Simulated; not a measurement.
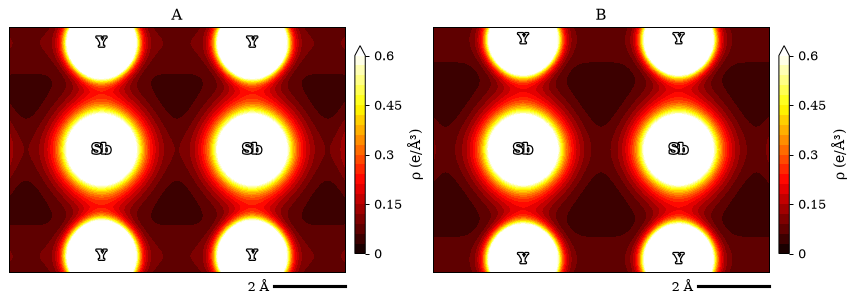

YSb. The valence electron density of two cells that differ in size, on the (11̄0) plane of each (indices in the axes of the calculation cell), at one length scale and on one colour scale; one has 27.2 and the other 29.9 Å³ an atom.

Level of theory: DFT PBE, scalar-relativistic, plane waves, PAW.

In a PAW calculation such maps are meaningful between the atoms, not at the nuclei.

Question: Which panel shows the smaller cell, and what does the compression change?

Answer: Panel A is the smaller cell, by 9 % in volume. From the larger cell to the smaller, Y–Sb goes from 3.10 to 3.01 Å, and the density at its midpoint from 0.22 to 0.25 e/Å³; the pressure goes from 0.0 to 7 GPa.

Time and hardware: of two timed runs behind this (PBE single point; inputs of 2 atoms), the shorter needed 4.6 s of wall time and the longer 19 s, on one thread of Arm Neoverse V1. The hosts were shared with other jobs. The program was a development build.
